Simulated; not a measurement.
**Band-structure calculation of GeSi**

The run: band-structure calculation of GeSi (6 atoms in the cell). Method and program: DFT PBE, scalar-relativistic, plane waves, PAW, no spin polarisation.

The structure was made by a generator, so it may or may not be a known phase. Figures and captions count atoms from 1; the log counts them from 0 in places.

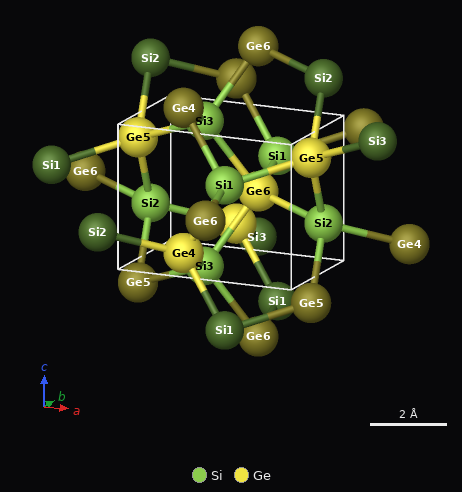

*The structure as given in the input (ball-and-stick view of the cell of the calculation, seen slightly off an axis; neighbours outside the cell are drawn fainter; atoms are numbered from 1 in the order of the input).*

Near neighbours in the crystal (not all of them lie inside the picture): Si has 4 Ge at 2.43 to 2.46 Å; Ge has 4 Si at 2.43 to 2.46 Å.

Key numbers:

| quantity | value |
| --- | --- |
| outcome | converged |
| space group (tolerance 0.01 Å) | P3₂21 (154) |
| electrons treated | 54 |
| free energy | −14791.3563 eV |
| Fermi energy | 7.529 eV |
| gap on the k-point mesh | 0.46 eV |
| gap on the band path | 0.40 eV |
| pressure | 0.00 GPa |
| largest force (length of the vector) | under 0.001 eV/Å |
| hardware | 1 thread of Intel Xeon @ 2.70GHz, 189 GiB of memory available, shared host |
| wall time | 3.4 min |
| peak memory | 0.72 GiB |

Input:
```yaml
crystal:
  lattice:
    - [6.2205560235, 0.0, 0.0]
    - [-3.1102780118, 5.387159542, 0.0]
    - [0.0, 0.0, 3.8528905686]
  atoms:
    - { symbol: Si, position: [0.6165474595, 0.0, 0.6666666667] }
    - { symbol: Si, position: [0.0, 0.6165474595, 0.3333333333] }
    - { symbol: Si, position: [0.3834525405, 0.3834525405, 0.0] }
    - { symbol: Ge, position: [0.3789451046, 0.0, 0.1666666667] }
    - { symbol: Ge, position: [0.0, 0.3789451046, 0.8333333333] }
    - { symbol: Ge, position: [0.6210548954, 0.6210548954, 0.5] }
basis:
  ecutwfc: 420
kpoints:
  mp_grid: { grid: [6, 6, 10] }
  band_path:
    path:
      - [[0.0, 0.0, 0.0], [0.5, 0.0, 0.0], [0.33333333, 0.33333333, 0.0], [0.0, 0.0, 0.0], [0.0, 0.0, 0.5], [0.5, 0.0, 0.5], [0.33333333, 0.33333333, 0.5], [0.0, 0.0, 0.5]]
      - [[0.5, 0.0, 0.5], [0.5, 0.0, 0.0]]
      - [[0.33333333, 0.33333333, 0.5], [0.33333333, 0.33333333, 0.0]]
    npoints: 14
hamiltonian:
  xc: pbe
scf:
  occupations: { method: gaussian, width: 0.02 }
  n_extra_bands: 15
output:
  forces: true
  stress: true
  eigenvalues: true
  populations: true
  dos: { projected: true, de: 0.02, nscf_kmesh: { grid: [9, 9, 15] } }
  bader: true
  write_density: true
  write_potential: true
  elf: true
  volumetric_format: npy
```

Launched with:
```bash
dft run input.yaml --threads 1 --pin off --max-ram 2560MiB --backend cpu --events-out ev --progress --plain --runs-dir out
```

What the program printed:
```
scf.n_extra_bands = 15 over 27 filled bands (N_el = 54.0): the run solves 42 bands
Engine: dft, x86_64-unknown-linux-gnu
Pseudopotentials: kind: paw
Pseudopotential: Si, paw, valence charge 4, recommended cutoff 420 eV (normal), Si.paw
Pseudopotential: Ge, paw, valence charge 14, recommended cutoff 420 eV (normal), Ge.paw
Functional definition: PBE
  parameter kappa = 0.804
  parameter beta = 0.06672455060314922
  exchange = pbe_x(kappa = kappa, mu = beta*pi^2/3)
  correlation = pbe_c(beta = beta)
Crystal: 6 atoms, lattice volume = 129.115 Å³
Basis set: ecut = 420 eV, 2581 PW (Γ), exchange–correlation on 90×90×54 points (8 copies of the dense FFT grid, shifted against one another)
Bands: 42, of which v1, the nominal top of the filled ones, is band 27 counted from 1 (26 counted from 0)
Symmetry: 6 space group operations
Space group: P3221 (ITA 154), of the structure as read, at distance tolerance 5.1e-5 Å
k-points: 54 of 360 (time reversal used)
Non-local potential: Si, projectors of the file, l = 0: 2, l = 1: 2, l = 2: 2
Non-local potential: Ge, projectors of the file, l = 0: 2, l = 1: 2, l = 2: 3, l = 3: 1
PAW form: soft (Blöchl's): semilocal exchange-correlation on the pseudo side does not see the compensation charge
PAW one-centre angular grid: Si, 110 points (default); XC on 64 Gauss nodes
PAW one-centre angular grid: Ge, 590 points (default); XC on 64 Gauss nodes
Initial density: superposition of atomic densities (neutral atoms: chi_scale 0, normalization atom), corrected by the library's trained network
Initial wavefunctions: pseudopotential atomic-orbital guess
Functional: x = pbe(κ = 0.804, μ = 0.2195149727645171), c = pbe(β = 0.06672455060314922)
SCF iter   1: F=—  HF=-14791.355887 eV  |F-HF|=—  |Δ(HF+E_count)|=         —  Δρ=1.30e-3  dr2=1.57e-3  ethr=1.77e-3  ⟨swp⟩=6.0  Hψ=9932  notcnv=0  defer=116
preconditioner: auto → Resta (q_TF=auto, 2.359 Å⁻¹)  ε∞=2.3  [insulator: Δε(μ)=0.451 eV  Ē_g=20.857 eV  σ=0.020 eV  W_gap=1.00  n_scr=32 (ndim 8)  ℏωp=24.0 eV  f_vac=0.029  D(μ)=0.00/eV (n_scr^D=0)  ε∞_Penn≈2.3]
SCF iter   2: F=—  HF=-14791.355829 eV  |F-HF|=—  |Δ(HF+E_count)|=   5.84e-5  Δρ=8.40e-4  dr2=5.89e-4  ethr=2.90e-6  ⟨swp⟩=2.0  Hψ=4395  notcnv=0  defer=384
SCF iter   3: F=—  HF=-14791.356131 eV  |F-HF|=—  |Δ(HF+E_count)|=   3.03e-4  Δρ=3.79e-4  dr2=1.50e-4  ethr=1.09e-6  ⟨swp⟩=2.0  Hψ=3200  notcnv=0  defer=384
SCF iter   4: F=—  HF=-14791.356343 eV  |F-HF|=—  |Δ(HF+E_count)|=   2.11e-4  Δρ=1.29e-4  dr2=1.54e-5  ethr=2.77e-7  ⟨swp⟩=2.0  Hψ=2463  notcnv=0  defer=384
SCF iter   5: F=—  HF=-14791.356310 eV  |F-HF|=—  |Δ(HF+E_count)|=   3.31e-5  Δρ=6.63e-5  dr2=3.24e-6  ethr=2.85e-8  ⟨swp⟩=2.0  Hψ=3265  notcnv=0  defer=384
SCF iter   6: F=-14791.356310 eV  HF=-14791.356310 eV  |F-HF|=5.04e-8  |Δ(HF+E_count)|=   5.43e-7  Δρ=5.47e-6  dr2=4.59e-8  ethr=1.85e-10  ⟨swp⟩=13.0  Hψ=16910  notcnv=0
SCF 1 converged in 6 iterations: F = -14791.356310 eV  dr2 = 4.59e-8
  greatest PAW one-centre occupation: 0.998 electrons in one spin orbital (limit 2), on the Ge atom at site 4 (counted from 0), in its partial waves of l = 2
NSCF: frozen V_eff on 129 k-points
NSCF: frozen V_eff on 145 k-points
SCF converged after 6 iterations
Free energy (F): -14791.356310 eV
Harris-Foulkes:  -14791.356310 eV  (|F-HF|=5.04e-8)
Internal energy: -14791.356310 eV  (E = F + TS)
E sigma→0 (E₀):  -14791.356310 eV
Fermi energy:    7.529150 eV
--- Per-component energies (eV) ---
  E_band       = -459.188265
  E_kinetic    = 452.125601
  E_local      = -8037.641879  (includes V_loc(G=0)·N_el)
  E_nonlocal   = 1332.796057
  E_hartree    = 3535.999707
  E_xc         = -391.081329
  E_vxc        = -332.502191  (∫ρ·V_xc dr)
  E_paw        = -7597.432615  (= ΣΔE_a)
  E_vpaw       = -945.971904  (= ΣTr[D̂ρ^β])
  E_aug_tail   = 0.000915  (compensation charges beyond the density's cutoff)
  E_ewald      = -4086.122767
  E_smearing   = -0.000000  (= −TS)
  E_closure    = -0.000000  (closes the sum)
  Σ components = -14791.356310   (vs F -14791.356310, Δ=0.00e0)
--- Forces (eV/Å), atoms counted from 1 ---
  atom   1  Si    -0.00025915    -0.00000000     0.00000000
  atom   2  Si     0.00012957    -0.00022443     0.00000000
  atom   3  Si     0.00012957     0.00022443    -0.00000000
  atom   4  Ge     0.00033486     0.00000000     0.00000000
  atom   5  Ge    -0.00016743     0.00029000     0.00000000
  atom   6  Ge    -0.00016743    -0.00029000    -0.00000000
  max |Σ_I F_I| component: 3.30e-17 eV/Å
--- Stress (GPa, compression-positive) ---
        0.001409       0.000000       0.000000
        0.000000       0.001409       0.000000
        0.000000       0.000000      -0.000521
  P = ⅓ Tr σ = 0.0008 GPa (0.008 kbar)
--- Band table (eV; the first three rows and the last of 54) ---
  k-point 0: bands = ["-17.0137", "-17.0137", "-17.0095", "-17.0060", "-17.0060", "-17.0025", "-16.9987", "-16.9987", "-16.9978", "-16.9896", "-16.9896", "-16.9831", "-16.9823", "-16.9815", "-16.9815", "-5.0159", "-1.7763", "-1.7763", "0.0717", "0.0717", "1.7633", "4.2300", "5.5166", "5.5166", "7.2430", "7.3011", "7.3011", "8.2286", "9.5755", "9.5755", "10.4135", "11.0513", "11.0513", "11.5060", "11.5060", "11.6814", "12.6108", "13.7607", "13.7607", "15.1409", "15.1409", "15.2389"]
  k-point 1: bands = ["-17.0146", "-17.0122", "-17.0094", "-17.0073", "-17.0048", "-17.0027", "-16.9989", "-16.9987", "-16.9980", "-16.9906", "-16.9887", "-16.9831", "-16.9820", "-16.9817", "-16.9805", "-4.9254", "-1.7061", "-1.6842", "-0.1208", "0.2696", "1.8346", "4.2658", "4.4140", "5.8897", "6.1949", "6.9100", "7.2942", "9.0420", "9.3653", "9.7149", "10.5965", "11.0136", "11.1187", "11.3639", "11.5963", "12.1600", "13.3737", "13.7256", "14.2011", "14.2276", "15.3955", "15.6272"]
  k-point 2: bands = ["-17.0147", "-17.0106", "-17.0097", "-17.0084", "-17.0038", "-17.0027", "-16.9992", "-16.9988", "-16.9985", "-16.9914", "-16.9880", "-16.9837", "-16.9808", "-16.9805", "-16.9788", "-4.6558", "-1.4735", "-1.4729", "-0.3857", "0.5031", "2.0191", "3.5208", "4.3349", "4.8437", "5.0914", "6.2037", "6.8466", "8.6553", "9.8112", "10.4898", "10.7280", "10.7915", "11.1377", "11.4782", "12.7081", "13.4645", "13.4733", "14.4048", "14.5011", "14.5879", "15.1291", "16.0070"]
  k-point 53: bands = ["-17.0139", "-17.0139", "-17.0080", "-17.0079", "-17.0038", "-17.0038", "-16.9997", "-16.9989", "-16.9989", "-16.9889", "-16.9889", "-16.9877", "-16.9757", "-16.9755", "-16.9755", "-2.1758", "-2.1758", "-1.8621", "-1.1314", "0.6519", "0.6519", "4.1475", "4.1475", "5.0636", "5.0636", "5.3067", "5.3512", "8.9175", "8.9175", "8.9595", "9.1655", "11.0144", "11.0144", "11.9529", "11.9529", "12.3672", "12.6090", "13.5134", "13.5134", "17.8821", "17.8821", "18.2113"]
--- Löwdin populations: 6 sites ---
  site symbol       q [e]
     0     Si      3.8984
     1     Si      3.8984
     2     Si      3.8984
     3     Ge     14.0403
     4     Ge     14.0403
     5     Ge     14.0403
  spilling = 0.003404 (of n_electrons = 54.000000)
--- Bader charges: 6 sites ---
  site symbol  charge [e]  shift [e]
     0     Si      0.1933     0.0038
     1     Si      0.1933     0.0038
     2     Si      0.1933     0.0038
     3     Ge     -0.1933     0.0038
     4     Ge     -0.1933     0.0038
     5     Ge     -0.1933     0.0038
  estimated error of the sums over rays = 4.3e-4 e
```

File populations.tsv:
```
# site	symbol	l	j	q
# orbitals = lowdin
# n_electrons = 54.000000
# spilling = 0.003404
0	Si	0_3S	-	1.264389
0	Si	1_3P	-	2.634050
1	Si	0_3S	-	1.264389
1	Si	1_3P	-	2.634050
2	Si	0_3S	-	1.264389
2	Si	1_3P	-	2.634050
3	Ge	0_4S	-	1.345432
3	Ge	1_4P	-	2.698784
3	Ge	2_3D	-	9.996074
4	Ge	0_4S	-	1.345432
4	Ge	1_4P	-	2.698784
4	Ge	2_3D	-	9.996074
5	Ge	0_4S	-	1.345432
5	Ge	1_4P	-	2.698784
5	Ge	2_3D	-	9.996074
```

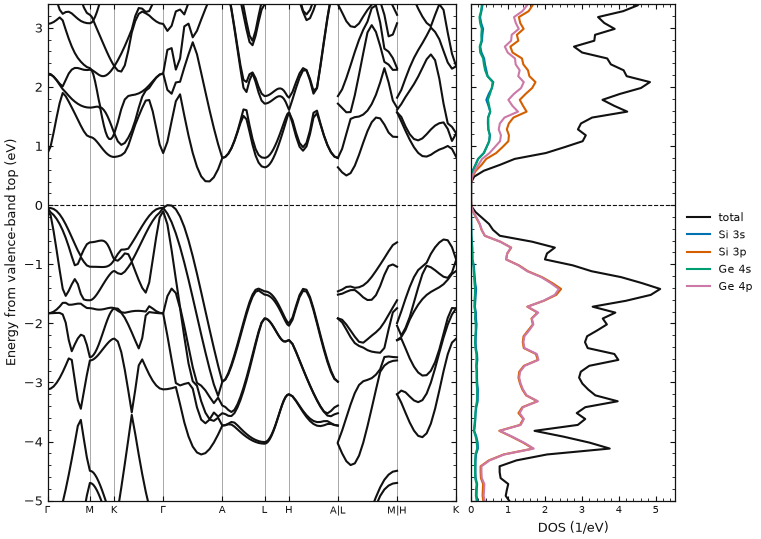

*Band structure along Γ–M–K–Γ–A–L–H–A|L–M|H–K and density of states (projected on Löwdin-orthogonalised atomic shells), with energies from the valence-band top.*

There is a gap of 0.40 eV on this path, indirect, from between Γ and A to between Γ and A.

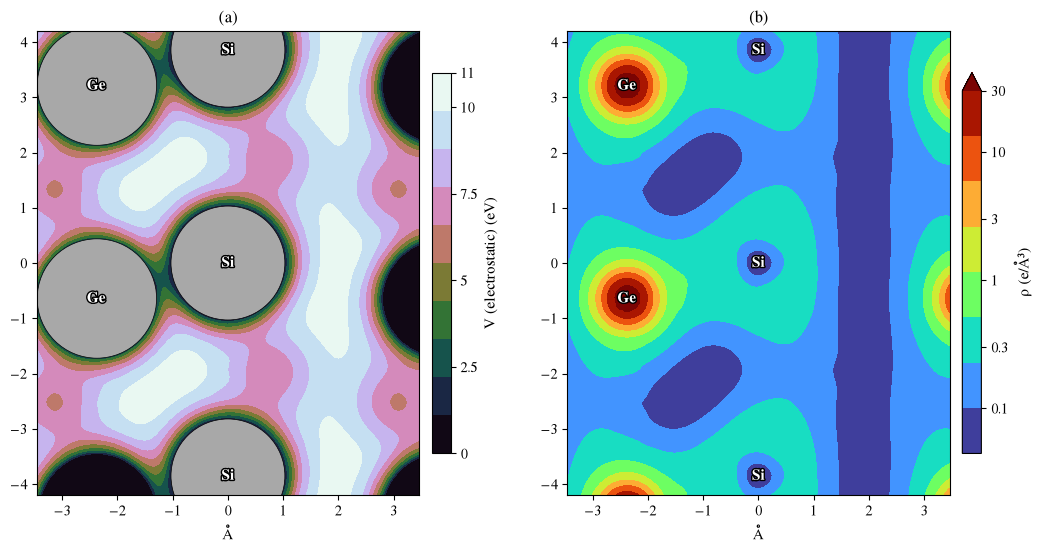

*(a) electrostatic potential energy of an electron; (b) valence charge density (pseudo) on the (010) plane of the conventional cell. Grey discs, where drawn, cover atomic cores.*

The plane passes through Si and Ge nuclei. Si–Ge (2.46 Å): ρ is about 0.49 e/Å³ halfway. Away from the nuclei the density in this plane falls to 0.05 e/Å³ at its lowest. Outside the cores the potential energy rises away from the atoms and is highest about 2.0 Å from the nearest atoms; outside the discs it spans about 10 eV, and its zero is arbitrary. In a PAW calculation such maps are meaningful between the atoms, not at the nuclei.

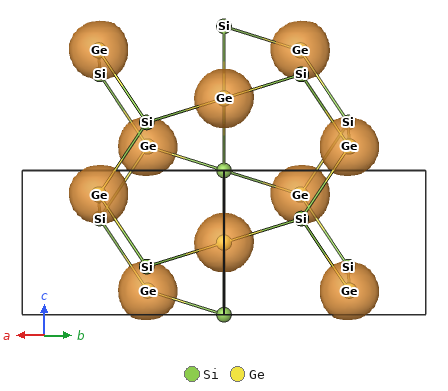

*Isosurface of the valence pseudo-density at 0.8 e/Å³ (orange), seen along [110]. Sticks mark near contacts. The outline is the cell set on symmetry axes.*

At this value the density breaks into separate islands; it holds about 55 % of the electrons treated as valence (semicore included). It is pinched off along the Si–Ge (2.43 Å) contacts. On the grid the lowest density along these lines, outside the cores, is 0.51 e/Å³ (Si–Ge, 2.43 Å).

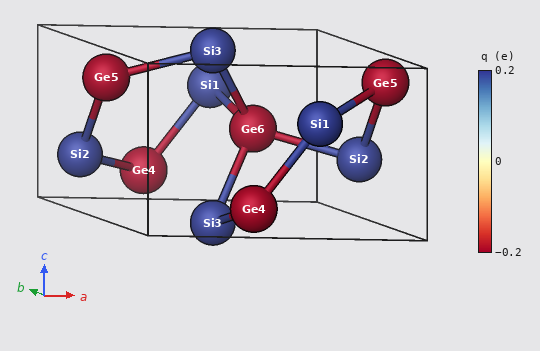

*Bader charges, as the colour of each atom (ball-and-stick view of the cell of the calculation, seen slightly off an axis; atoms are numbered from 1 in the order of the input).*

By element: Si +0.19 and Ge −0.19 e.
